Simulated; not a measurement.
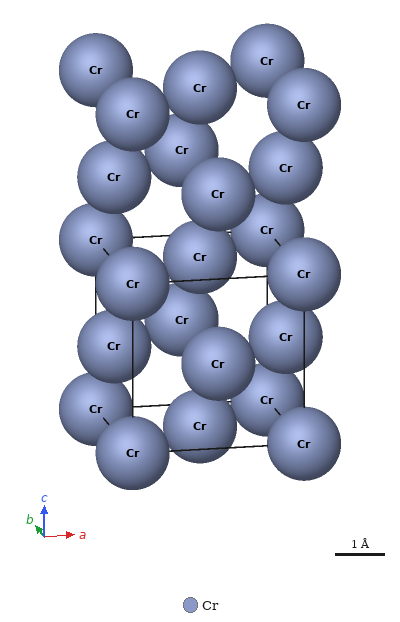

The structure as given in the input (spheres-only view of the cell 4 times as large as that of the calculation, set on its symmetry axes, repeated 1 × 1 × 2, seen slightly off an axis).

# Cr: single-point calculation

System: Cr (Fm-3m, 1 atom in the cell).
Method: DFT PBE, scalar-relativistic, plane waves, PAW, spin-polarised.

The structure was made by a generator; it need not be a known phase.

### The program's output
```
Engine: dft, x86_64-unknown-linux-gnu
Pseudopotentials: kind: paw
Pseudopotential: Cr, paw, valence charge 14, recommended cutoff 420 eV (normal), Cr.paw
Functional definition: PBE
  parameter kappa = 0.804
  parameter beta = 0.06672455060314922
  exchange = pbe_x(kappa = kappa, mu = beta*pi^2/3)
  correlation = pbe_c(beta = beta)
Crystal: 1 atoms, lattice volume = 11.944 Å³
Basis set: ecut = 420 eV, 259 PW (Γ), exchange–correlation on 36×36×36 points (8 copies of the dense FFT grid, shifted against one another)
Bands: 12, of which v1, the nominal top of the filled ones, is band 7 counted from 1 (6 counted from 0)
Symmetry: 48 space group operations
Space group: Fm-3m (ITA 225), of the structure as read, at distance tolerance 2.3e-5 Å
Magnetic group: BNS 225.116 (UNI 1618), of the structure as read, at distance tolerance 2.3e-5 Å
k-points: 256 of 8000
Non-local potential: Cr, projectors of the file, l = 0: 3, l = 1: 2, l = 2: 3, l = 3: 1
PAW form: soft (Blöchl's): semilocal exchange-correlation on the pseudo side does not see the compensation charge
PAW one-centre angular grid: Cr, 590 points (default); XC on 64 Gauss nodes
Initial density: superposition of atomic densities (chi_scale 0.1, normalization cell)
Starting moments: Σ|m| = 2 μB on 1 of 1 site
Initial wavefunctions: pseudopotential atomic-orbital guess
Functional: x = pbe(κ = 0.804, μ = 0.2195149727645171), c = pbe(β = 0.06672455060314922)
SCF iter   1: F=—  HF=-3379.855579 eV  |F-HF|=—  |Δ(HF+E_count)|=         —  Δρ=2.40e-1 (↑2.40e-1 ↓7.11e-2)  dr2=5.38e0  dr2_m=1.93e0  M=0.393 μB ∫|m|=0.393 μB  β_m=0.30  ethr=3.10e-3  ⟨swp⟩=3.9  Hψ=28838  notcnv=0
Mixer restart at iter 1: flushing history
preconditioner: auto → none  [metal: Δε(μ)=0.003 eV  Ē_g=9.934 eV  σ=0.050 eV  W_gap=0.03  n_scr=0 (ndim 8)  ℏωp=26.3 eV  f_vac=0.000  D(μ)=1.21/eV (n_scr^D=14)]
SCF iter   2: F=—  HF=-3377.546161 eV  |F-HF|=—  |Δ(HF+E_count)|=    2.31e0  Δρ=9.71e-2 (↑9.71e-2 ↓7.15e-2)  dr2=2.41e-1  dr2_m=7.23e-1  M=0.495 μB ∫|m|=0.495 μB  β_m=0.37  ethr=3.10e-3  ⟨swp⟩=2.0  Hψ=15970  notcnv=0  defer=424
SCF iter   3: F=—  HF=-3377.371695 eV  |F-HF|=—  |Δ(HF+E_count)|=   1.74e-1  Δρ=5.10e-2 (↑5.10e-2 ↓5.00e-2)  dr2=2.15e-2  dr2_m=2.67e-1  M=0.399 μB ∫|m|=0.399 μB  β_m=0.64  ethr=1.72e-3  ⟨swp⟩=2.0  Hψ=9789  notcnv=0  defer=400
SCF iter   4: F=—  HF=-3377.344618 eV  |F-HF|=—  |Δ(HF+E_count)|=   2.71e-2  Δρ=1.35e-2 (↑1.23e-2 ↓1.35e-2)  dr2=1.76e-3  dr2_m=1.77e-2  M=0.087 μB ∫|m|=0.088 μB  β_m=0.82  ethr=1.54e-4  ⟨swp⟩=2.2  Hψ=11210  notcnv=0  defer=405
SCF iter   5: F=—  HF=-3377.343460 eV  |F-HF|=—  |Δ(HF+E_count)|=   1.16e-3  Δρ=1.31e-2 (↑1.20e-2 ↓1.31e-2)  dr2=2.64e-4  dr2_m=1.71e-2  M=-0.073 μB ∫|m|=0.073 μB  β_m=0.68  ethr=1.25e-5  ⟨swp⟩=2.0  Hψ=10622  notcnv=0  defer=405
SCF iter   6: F=—  HF=-3377.342426 eV  |F-HF|=—  |Δ(HF+E_count)|=   1.03e-3  Δρ=5.26e-3 (↑4.47e-3 ↓5.26e-3)  dr2=9.15e-5  dr2_m=2.57e-3  M=-0.029 μB ∫|m|=0.029 μB  β_m=0.84  ethr=1.89e-6  ⟨swp⟩=2.1  Hψ=7583  notcnv=0  defer=405
SCF iter   7: F=—  HF=-3377.342255 eV  |F-HF|=—  |Δ(HF+E_count)|=   1.71e-4  Δρ=1.07e-3 (↑9.08e-4 ↓1.07e-3)  dr2=4.05e-6  dr2_m=1.06e-4  M=-0.006 μB ∫|m|=0.006 μB  β_m=0.92  ethr=6.54e-7  ⟨swp⟩=2.1  Hψ=8097  notcnv=0  defer=405
SCF iter   8: F=—  HF=-3377.342250 eV  |F-HF|=—  |Δ(HF+E_count)|=   5.19e-6  Δρ=1.66e-4 (↑1.42e-4 ↓1.66e-4)  dr2=8.58e-8  dr2_m=2.58e-6  M=-0.001 μB ∫|m|=0.001 μB  β_m=0.96  ethr=2.89e-8  ⟨swp⟩=2.1  Hψ=8217  notcnv=0  defer=405
SCF iter   9: F=—  HF=-3377.342249 eV  |F-HF|=—  |Δ(HF+E_count)|=   4.83e-7  Δρ=1.00e-5 (↑6.75e-6 ↓1.00e-5)  dr2=2.29e-9  dr2_m=7.36e-9  M=-0.000 μB ∫|m|=0.000 μB  β_m=0.98  ethr=6.13e-10  ⟨swp⟩=2.1  Hψ=8693  notcnv=0  defer=405
SCF iter  10: F=—  HF=-3377.342249 eV  |F-HF|=—  |Δ(HF+E_count)|=  8.65e-10  Δρ=1.06e-6 (↑1.06e-6 ↓7.72e-7)  dr2=2.10e-10  dr2_m=3.66e-11  M=-0.000 μB ∫|m|=0.000 μB  β_m=0.99  ethr=1.64e-11  ⟨swp⟩=2.6  Hψ=8999  notcnv=0  defer=405
SCF iter  11: F=-3377.342249 eV  HF=-3377.342249 eV  |F-HF|=3.50e-11  |Δ(HF+E_count)|=  6.78e-11  Δρ=3.70e-7 (↑3.60e-7 ↓3.70e-7)  dr2=3.09e-11  dr2_m=2.42e-12  M=-0.000 μB ∫|m|=0.000 μB  ethr=1.50e-12  ⟨swp⟩=3.7  Hψ=22723  notcnv=0
SCF 1 converged in 11 iterations: F = -3377.342249 eV  dr2 = 3.09e-11
  greatest PAW one-centre occupation: 1.000 electrons in one spin orbital (limit 2), on the Cr atom at site 0 (counted from 0), in its partial waves of l = 0
```

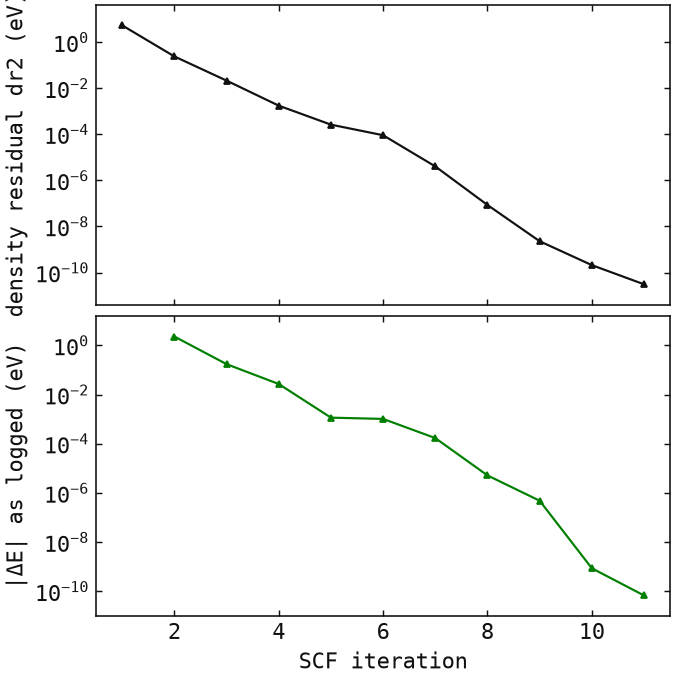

Convergence of the self-consistent field: density residual dr2 and size of the energy change against the SCF iteration. The residual falls at every step.

```
WARN: the starting moments were not kept: the SCF closed with an absolute magnetisation of 3.5e-6 μB, where they sum to 2 μB in size (1 site). That is at most 0.1 of that sum. Measured as dr2_m measures the in/out step, that magnetisation stands 5.9e-12 eV from none, at or under the dr2_threshold of 1.0e-7 eV: it is no larger than a step whose dr2_m would equal this threshold. The system may hold no moment; this SCF shows only that its start led to no more than that. To try another start: raise the starting moments (crystal.atoms[].spin, magnetization.per_species, magnetization.initial_magnetization, or on a non-collinear deck that types none of these the spinor_matrix: blocks that start its atoms; where the total moment is fixed, keep their sum and leave initial_magnetization as it is; typed ones take the place of any that the run laid by itself, positive ones on a crystal's lanthanoids without a Hubbard term where scf.initial_density.shell_occupations: [] is typed) or, if the notice of its spin-set hold's release reads "site moments contracting" or "site moments show no strong build", lengthen the hold (scf.mixing.spin_hold: { on: { confirm: 4 } }). Each may lead to a state that holds a moment. A second SCF, from the converged charge density, with the starting moments and any scf.initial_density.shell_occupations laid on it anew, would have followed, and was not run: the deck does not ask for one (magnetization.retry_lost_moments is false, the default). To let it run, set magnetization.retry_lost_moments: true and run the deck again, where that key's refused combinations let it; where memory then withholds it, that run's warning says so.
SCF converged after 11 iterations
Magnetization: -0.0000 μB (7.0000 up, 7.0000 down)
Absolute magnetization: 0.0000 μB (∫|ρ↑−ρ↓|, with the PAW one-centre terms)
Spin contamination: 0.0000 ħ² per cell (⟨S²⟩ above its minimum at these occupations)
Per-site moments (μB) at R_I (Å): [(-2.639358514865299e-6, 1.0583866137681128)]
Free energy (F): -3377.342249 eV
Harris-Foulkes:  -3377.342249 eV  (|F-HF|=3.50e-11)
Internal energy: -3377.340097 eV  (E = F + TS)
E sigma→0 (E₀):  -3377.341173 eV
Entropy (-TS):   -0.002152 eV (-2.152 meV/atom)
Fermi energy:    18.441276 eV
--- Per-component energies (eV) ---
  E_band       = -152.452171
  E_kinetic    = 343.121905
  E_local      = -1206.400249  (includes V_loc(G=0)·N_el)
  E_nonlocal   = 78.945095
  E_hartree    = 524.941378
  E_xc         = -139.883163
  E_vxc        = -178.459737  (∫ρ·V_xc dr)
  E_paw        = -1194.993847  (= ΣΔE_a)
  E_vpaw       = -239.542520  (= ΣTr[D̂ρ^β])
  E_aug_tail   = 0.000322  (compensation charges beyond the density's cutoff)
  E_ewald      = -1783.071538
  E_smearing   = -0.002152  (= −TS)
  E_closure    = 0.000000  (closes the sum)
  Σ components = -3377.342249   (vs F -3377.342249, Δ=0.00e0)
--- Forces (eV/Å), atoms counted from 1 ---
  atom   1  Cr    -0.00000000     0.00000000    -0.00000000
  max |Σ_I F_I| component: 9.86e-32 eV/Å
--- Stress (GPa, compression-positive) ---
       -1.415656      -0.000000       0.000000
        0.000000      -1.415656       0.000000
        0.000000       0.000000      -1.415656
  P = ⅓ Tr σ = -1.4157 GPa (-14.157 kbar)
--- Band table (eV; the first three rows and the last of 512) ---
  k-point 0 ↑: bands = ["-53.0260", "-23.8735", "-23.8735", "-23.8735", "10.9254", "18.0303", "18.0303", "18.0303", "19.7867", "19.7867", "38.1987", "43.7487"]
  k-point 1 ↑: bands = ["-53.0219", "-23.8946", "-23.8761", "-23.8761", "11.0267", "17.9815", "18.0645", "18.0645", "19.7674", "19.7674", "38.2291", "42.7832"]
  k-point 2 ↑: bands = ["-53.0098", "-23.9555", "-23.8838", "-23.8838", "11.3243", "17.8471", "18.1561", "18.1561", "19.7218", "19.7218", "38.2052", "41.0802"]
  k-point 255 ↓: bands = ["-52.7988", "-24.4116", "-24.4116", "-24.1791", "15.5730", "16.9143", "16.9143", "19.5354", "21.2993", "28.3236", "28.3236", "30.4563"]
--- Löwdin populations: 1 site ---
  site symbol       q [e]    m [muB]
     0     Cr     13.9089    -0.0000
  spilling = 0.006509 (of n_electrons = 14.000000)
```

### File populations.tsv
```
# site	symbol	l	j	q_up	q_dn
# orbitals = lowdin
# n_electrons = 14.000000
# spilling = 0.006509
0	Cr	0_3S	-	0.991652	0.991652
0	Cr	0_4S	-	0.361234	0.361235
0	Cr	1_3P	-	2.995430	2.995430
0	Cr	2_3D	-	2.606120	2.606123
```

The run was set up as follows.

### The input
```yaml
crystal:
  lattice:
    - [0.0, 1.814284489, 1.814284489]
    - [1.814284489, 0.0, 1.814284489]
    - [1.814284489, 1.814284489, 0.0]
  atoms:
    - { symbol: Cr, position: [0.0, 0.0, 0.0], spin: 2.0 }
basis:
  ecutwfc: 420
  ecutrho_ratio: 4
kpoints:
  mp_grid: { grid: [20, 20, 20] }
hamiltonian:
  xc: pbe
scf:
  occupations: { method: gaussian, width: 0.05 }
output:
  forces: true
  stress: true
  eigenvalues: true
  populations: true
magnetization:
  spin_polarized: true
```

### Key numbers

- outcome: converged
- space group (tolerance 0.01 Å): Fm-3m (225)
- electrons treated: 14
- free energy: −3377.3422 eV
- Fermi energy: 18.441 eV
- net moment of the cell: 0.00 μB
- integrated absolute moment: 0.00 μB
- pressure: −1.42 GPa
- largest force (length of the vector): under 0.001 eV/Å
- hardware: 2 threads of an x86-64 CPU, shared host
- wall time: 8.7 s (CPU time 13 s)
- peak memory: 0.41 GiB

### Notes

The program warns: starting moments were lost or changed.
